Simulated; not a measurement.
## GeSi2: single-point calculation

The run: single-point calculation of GeSi2 (Fm-3m, 3 atoms in the cell). Method and program: DFT, r2SCAN, plane waves, PAW, no spin polarisation.

The structure was made by swapping elements on the sites of another compound; it need not be a known phase. Some settings of this run were made unusual or wrong on purpose. Figures and captions count atoms from 1; the log counts them from 0 in places.

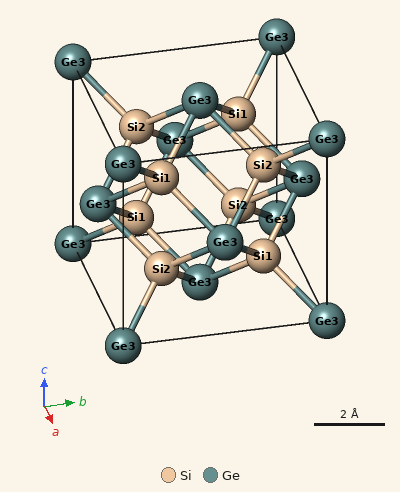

*The input geometry (ball-and-stick view of the cell 4 times as large as that of the calculation, set on its symmetry axes, seen at an oblique angle; atoms are numbered from 1 in the order of the input).*

Near neighbours in the crystal (not all of them lie inside the picture): Si has 4 Ge at 2.63 Å; Ge has 8 Si at 2.63 Å.

**The input**
```yaml
crystal:
  lattice:
    - [0.0, 3.0316205796, 3.0316205796]
    - [3.0316205796, 0.0, 3.0316205796]
    - [3.0316205796, 3.0316205796, 0.0]
  atoms:
    - { symbol: Si, position: [0.25, 0.25, 0.25] }
    - { symbol: Si, position: [0.75, 0.75, 0.75] }
    - { symbol: Ge, position: [0.0, 0.0, 0.0] }
basis:
  ecutwfc: 500
kpoints:
  mp_grid: { grid: [14, 14, 14] }
hamiltonian:
  xc: r2scan
scf:
  occupations: { method: fixed }
  max_iter: 50
output:
  forces: true
  eigenvalues: true
  stress: true
```

Launch command:
```bash
dft run input.yaml --threads 1 --pin off --max-ram 2560MiB --backend cpu --events-out ev --progress --plain --runs-dir out
```

**Output**
```
Engine: dft, x86_64-unknown-linux-gnu
Pseudopotentials: kind: paw
Pseudopotential: Si, paw, valence charge 4, recommended cutoff 500 eV (meta_gga), Si.paw
Pseudopotential: Ge, paw, valence charge 14, recommended cutoff 500 eV (meta_gga), Ge.paw
Functional definition: r2SCAN
  parameter k0 = 0.174
  parameter k1 = 0.065
  parameter a1 = 4.9479
  exchange = r2scan_x(k0 = k0, k1 = k1, a1 = a1)
  correlation = r2scan_c
Crystal: 3 atoms, lattice volume = 55.726 Å³
Basis set: ecut = 500 eV, 1411 PW (Γ), exchange–correlation on 128×128×128 points (64 copies of the dense FFT grid, shifted against one another)
Bands: 15, of which v1, the nominal top of the filled ones, is band 11 counted from 1 (10 counted from 0)
Symmetry: 48 space group operations
Space group: Fm-3m (ITA 225), of the structure as read, at distance tolerance 3.8e-5 Å
k-points: 104 of 2744
Non-local potential: Si, projectors of the file, l = 0: 2, l = 1: 2, l = 2: 2
Non-local potential: Ge, projectors of the file, l = 0: 2, l = 1: 2, l = 2: 3, l = 3: 1
PAW form: soft (Blöchl's): semilocal exchange-correlation on the pseudo side does not see the compensation charge
PAW frozen core: Si, regenerated for the run's functional (the file was generated under x = pbe(κ = 0.804, μ = 0.2195149727645171), c = pbe(β = 0.06672455060314922))
PAW frozen core: Ge, regenerated for the run's functional (the file was generated under x = pbe(κ = 0.804, μ = 0.2195149727645171), c = pbe(β = 0.06672455060314922))
PAW one-centre angular grid: Si, 302 points (default); XC on 160 Gauss nodes
PAW one-centre angular grid: Ge, 590 points (default); XC on 160 Gauss nodes
Initial density: superposition of atomic densities (neutral atoms: chi_scale 0, normalization atom), corrected by the library's trained network
Initial wavefunctions: pseudopotential atomic-orbital guess
Functional: x = r2scan, c = r2scan; τ floored in thin density (d = 2e-4 eV/Å³)
SCF iter   1: F=—  HF=-5578.256610 eV  |F-HF|=—  |Δ(HF+E_count)|=         —  Δρ=6.07e-3  dr2=3.18e-2  dr2_τ=4.25e-3  ethr=1.77e-3  ⟨swp⟩=5.0  Hψ=7699  notcnv=0  defer=210
preconditioner: auto → none  [insulator: Δε(μ)=0.021 eV  Ē_g=8.509 eV  n_scr=14 (ndim 8)  ℏωp=17.2 eV  f_vac=0.000  ε∞_Penn≈5.1]
SCF iter   2: F=—  HF=-5578.262274 eV  |F-HF|=—  |Δ(HF+E_count)|=   5.66e-3  Δρ=1.93e-3  dr2=2.29e-3  dr2_τ=3.99e-5  ethr=1.45e-4  ⟨swp⟩=2.1  Hψ=3753  notcnv=0  defer=208
SCF iter   3: F=—  HF=-5578.261643 eV  |F-HF|=—  |Δ(HF+E_count)|=   6.31e-4  Δρ=1.06e-3  dr2=4.18e-4  dr2_τ=2.48e-6  ethr=1.04e-5  ⟨swp⟩=2.0  Hψ=2912  notcnv=0  defer=208
SCF iter   4: F=—  HF=-5578.261676 eV  |F-HF|=—  |Δ(HF+E_count)|=   3.35e-5  Δρ=1.33e-4  dr2=5.62e-6  dr2_τ=1.09e-7  ethr=1.90e-6  ⟨swp⟩=2.9  Hψ=2323  notcnv=0  defer=208
SCF iter   5: F=—  HF=-5578.261680 eV  |F-HF|=—  |Δ(HF+E_count)|=   3.54e-6  Δρ=3.20e-5  dr2=2.54e-7  dr2_τ=4.21e-9  ethr=2.55e-8  ⟨swp⟩=3.0  Hψ=2742  notcnv=0  defer=4
SCF iter   6: F=-5578.261680 eV  HF=-5578.261680 eV  |F-HF|=7.86e-10  |Δ(HF+E_count)|=   3.22e-7  Δρ=2.11e-6  dr2=2.51e-9  dr2_τ=7.84e-11  ethr=4.55e-10  ⟨swp⟩=6.7  Hψ=8499  notcnv=0
WARN: a fill by count may have filled part of one level: at k-index 2 the highest filled band, 8.089163 eV, and the lowest empty band, 8.089163 eV, stand 5.329e-15 eV apart, within the solve's uncertainty, 3.162e-4 eV. If they are one level, whatever splits it, however little, can move the result. A smearing (`scf.occupations.method` with a `width`) well over the split that the run's distortions make, where the deck can take one, can fill the level evenly. On an open shell (a free atom, a radical) an even fill, a smearing's or one that the run's symmetry operations hold, can lie tenths of an eV above a state that splits the level, and an energy difference taken against it is then off by as much. To look for that state on an open shell, re-run with `crystal.symmetry.detect: false`, without `crystal.symmetry.time_reversal: true` (on a non-collinear deck from a starting moment too), where the deck allows it, and compare the energies; that run can end on one of several states, or fail to converge. If the gap is true, a tighter SCF threshold (`scf.convergence.dr2_threshold`, or `saddle.dr2_threshold`, `phonons.dr2_threshold` by `fd` or `hamiltonian.hubbard.lr.dr2_threshold` where that key governs the SCF) lowers that uncertainty; where it stays it is the eigensolver's: a larger `scf.n_extra_bands` or, on support functions, `scf.eigensolver.kind: davidson` lowers it. See `scf.occupations.method`, Limitations, in the input reference
SCF 1 converged in 6 iterations: F = -5578.261680 eV  dr2 = 2.51e-9
  greatest PAW one-centre occupation: 0.998 electrons in one spin orbital (limit 2), on the Ge atom at site 2 (counted from 0), in its partial waves of l = 2
SCF converged after 6 iterations
Free energy (F): -5578.261680 eV
Harris-Foulkes:  -5578.261680 eV  (|F-HF|=7.86e-10)
Internal energy: -5578.261680 eV  (E = F + TS)
E sigma→0 (E₀):  -5578.261680 eV
Fermi energy:    9.875155 eV
--- Per-component energies (eV) ---
  E_band       = -128.758758
  E_kinetic    = 189.046306
  E_local      = -2693.130096  (includes V_loc(G=0)·N_el)
  E_nonlocal   = 468.744983
  E_hartree    = 1195.911198
  E_xc         = -171.616787
  E_vxc        = -167.656695  (∫ρ·V_xc dr)
  E_paw        = -3069.959822  (= ΣΔE_a)
  E_vpaw       = -325.854382  (= ΣTr[D̂ρ^β])
  E_aug_tail   = 0.000017  (compensation charges beyond the density's cutoff)
  E_vtau       = 8.267596  (kinetic-family band-sum trace: ∫τ·v_τ [+ j·A + Jᵃ·Aᵃ] dr)
  E_ewald      = -1496.018847
  E_core_change = -1.238632  (= ΣΔE_core)
  E_smearing   = -0.000000  (= −TS)
  E_closure    = 0.000000  (closes the sum)
  Σ components = -5578.261680   (vs F -5578.261680, Δ=0.00e0)
--- Forces (eV/Å), atoms counted from 1 ---
  atom   1  Si     0.00000000    -0.00000000    -0.00000000
  atom   2  Si    -0.00000000    -0.00000000    -0.00000000
  atom   3  Ge    -0.00000000     0.00000000     0.00000000
  max |Σ_I F_I| component: 2.02e-17 eV/Å
--- Stress (GPa, compression-positive) ---
        1.782524       0.000000       0.000000
       -0.000000       1.782524      -0.000000
        0.000000       0.000000       1.782524
  P = ⅓ Tr σ = 1.7825 GPa (17.825 kbar)
--- Band table (eV; the first three rows and the last of 104) ---
  k-point 0: bands = ["-16.6085", "-16.6085", "-16.6085", "-16.5774", "-16.5774", "-5.1994", "5.9011", "7.1017", "7.1017", "7.1017", "7.2770", "7.2770", "7.2770", "7.7752", "12.7329"]
  k-point 1: bands = ["-16.6086", "-16.6084", "-16.6084", "-16.5774", "-16.5774", "-5.1391", "5.2374", "6.3057", "6.7138", "6.7138", "7.6806", "7.6814", "7.6814", "8.9736", "12.3171"]
  k-point 2: bands = ["-16.6086", "-16.6079", "-16.6079", "-16.5774", "-16.5774", "-4.9593", "3.9131", "5.8085", "6.3080", "6.3080", "8.0892", "8.0892", "8.2439", "10.5807", "11.8935"]
  k-point 103: bands = ["-16.6085", "-16.6061", "-16.6017", "-16.5784", "-16.5759", "-1.4898", "-0.4112", "0.1815", "2.8196", "7.1930", "8.8446", "9.5666", "11.4579", "13.9166", "14.7915"]
```

**Outcome**

| quantity | value |
| --- | --- |
| outcome | converged |
| space group (tolerance 0.01 Å) | Fm-3m (225) |
| electrons treated | 22 |
| free energy | −5578.2617 eV |
| Fermi energy | 9.875 eV |
| gap on the k-point mesh | none (metallic) |
| pressure | 1.78 GPa |
| largest force (length of the vector) | under 0.001 eV/Å |
| hardware | 1 thread of Intel Xeon @ 2.50GHz (Skylake/Cascade Lake), 192 GiB of memory available, shared host |
| wall time | 17 s |
| peak memory | 0.58 GiB |

**Diagnosis**

A setting was made wrong on purpose: fixed occupations whatever the gap (`scf.occupations`). Fixed occupations are valid only where a gap stays open. The program still converged; that alone doesn't make its numbers results for the intended system. Notes on the run: filled and empty bands overlap.
